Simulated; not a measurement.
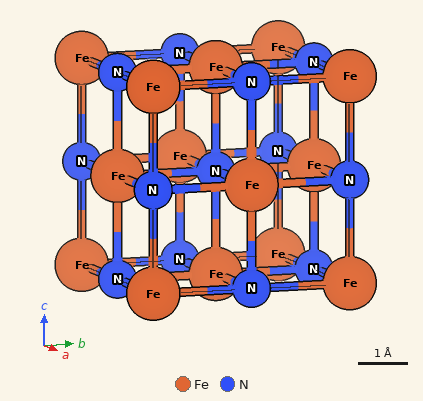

This ball-and-stick model is shown slightly off an axis. Atoms at the boundary of the conventional unit cell (the box) are drawn once for each face, edge or corner they touch. Cell: a = 4.30 Å, b = 4.30 Å, c = 4.30 Å, α = 90.00°, β = 90.00°, γ = 90.00°.

Note that this is a generated cell, made by putting these elements into a known structure type (the compound may or may not exist in this form), and that it hasn't been relaxed. The program was used for an electronic-structure calculation on it.

**Give a description of the structure.**

The compound is FeN. Space group Fm-3m (No. 225), lattice face-centred cubic. Among the common structure types it is rock salt (NaCl type). It has 8 atoms to the cell (4 Fe, 4 N). The Fe atoms are each bonded to six N in an octahedral arrangement at about 2.2 Å. Each N has six Fe in an octahedral arrangement at about 2.2 Å. The bonds build a three-dimensional framework.

Results below were computed with an electronic-structure code, DFT, PAW plane waves, LDA; the settings were plane waves up to 420 eV, k-points about 0.35 Å⁻¹ apart, Gaussian smearing of 0.049 eV, collinear spins.

**Which atoms carry magnetic moments in this run, and how do they order?**

The state reached is ferromagnetic. Sizes: Fe 2.7 μB; net moment 6.2 μB in the run's cell of 4 atoms.

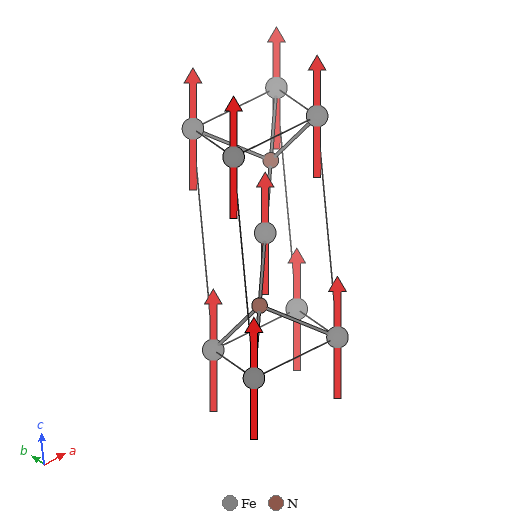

Site moments above 0.25 μB as arrows, small induced ones on non-metal atoms left out (red along the largest or up, blue against, purple across). The run's cell of 4 atoms is drawn in a reduced setting, so axes and origin can differ from the first picture.

**What is the electronic character?**

No gap: in this calculation bands cross the Fermi level.

**List the Bader charges.**

Fe +1.25 e; N -1.25 e.

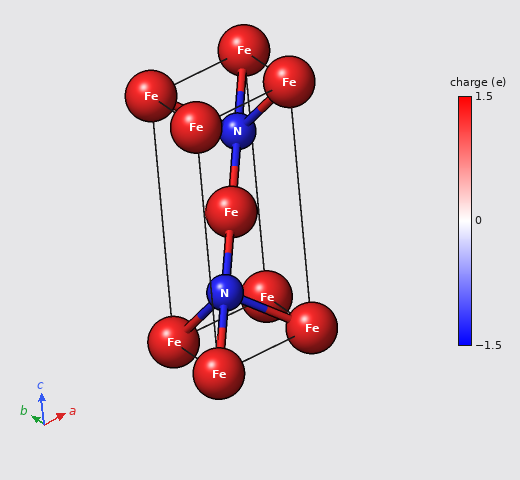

The atoms coloured by those charges. The run's cell of 4 atoms is drawn in a reduced setting, so axes and origin can differ from the first picture.

**Are forces and stress small enough to call this relaxed?**

No. All forces vanish to within 0.01 eV/Å. The pressure is -38.7 GPa, so the cell would contract.

The run behind this (4 atoms in its input) took 22 s on one thread of AMD EPYC 9R45 (Zen 5). The command was `dft run input.yaml --threads 1 --pin off --max-ram 2560MiB --backend cpu --events-out ev --progress --plain --runs-dir out`. The host was shared, and the program was a development build.
